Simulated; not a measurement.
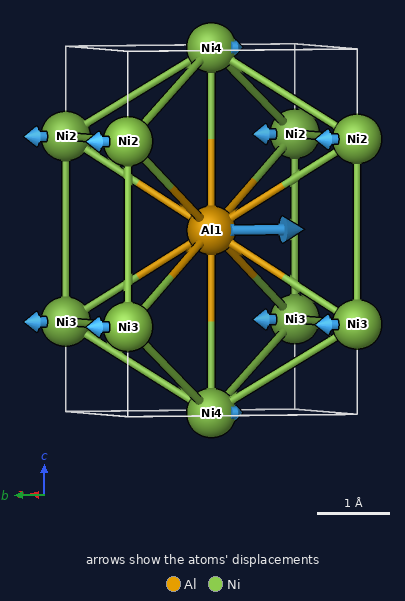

One vibrational mode of crystalline AlNi3 (a generated structure) at the zone centre. The blue arrows are the displacements of the atoms (eigenvector over the root of the mass), of arbitrary overall length and sign. The picture is a ball-and-stick view of the cell of the calculation, seen from a free direction.

Level of theory: DFT PBE, scalar-relativistic, plane waves, PAW.

Input file:
```yaml
crystal:
  lattice:
    - [2.6234363628, 0.0, 0.0]
    - [0.0, 3.4094859037, 0.0]
    - [0.0, 0.0, 5.1281653321]
  atoms:
    - { symbol: Al, position: [0.5, 0.5, 0.5] }
    - { symbol: Ni, position: [0.0, 0.0, 0.7537567021] }
    - { symbol: Ni, position: [0.0, 0.0, 0.2462432979] }
    - { symbol: Ni, position: [0.5, 0.5, 0.0] }
basis:
  ecutwfc: 420
kpoints:
  mp_grid: { grid: [20, 14, 10] }
hamiltonian:
  xc: pbe
scf:
  occupations: { method: fermi_dirac, width: 0.15 }
output:
  eigenvalues: true
phonons:
  method: dfpt
  eigenvectors: true
  qmesh: [4, 2, 1]
  temperatures: { t_max: 1000, t_step: 100 }
  qpath:
    path:
      - [[0.0, 0.0, 0.0], [0.5, 0.0, 0.0], [0.5, 0.5, 0.0], [0.0, 0.5, 0.0], [0.0, 0.0, 0.0], [0.0, 0.0, 0.5], [0.5, 0.0, 0.5], [0.5, 0.5, 0.5], [0.0, 0.5, 0.5], [0.0, 0.0, 0.5]]
      - [[0.5, 0.0, 0.0], [0.5, 0.0, 0.5]]
      - [[0.0, 0.5, 0.0], [0.0, 0.5, 0.5]]
      - [[0.5, 0.5, 0.0], [0.5, 0.5, 0.5]]
    npoints: 8
```

Command:
```bash
dft run input.yaml --threads 4 --pin off --max-ram 8192MiB --backend cpu --events-out ev --progress --plain --runs-dir out
```

The frequencies depend somewhat on the k-mesh and the smearing.

Give the symmetry, activity and frequency of this mode.

Answer. This is the B₂u mode at 39.0 meV, the highest optical level, infrared-active by symmetry. The Al and Ni (1f) sublattices move against the Ni (2q) sublattice, along b; the kinetic energy is shared as Al 67 %, Ni 33 %. In this calculation the crystal has no gap, so free carriers would screen its infrared response.

Limits of the set-up: an element that often carries a moment was run without spin polarisation.

The PBE phonon run behind this took 68 min of wall time on 4 threads of AMD EPYC (Zen 3), with a peak memory of 4.3 GiB. The host was shared, and the program was a development build.
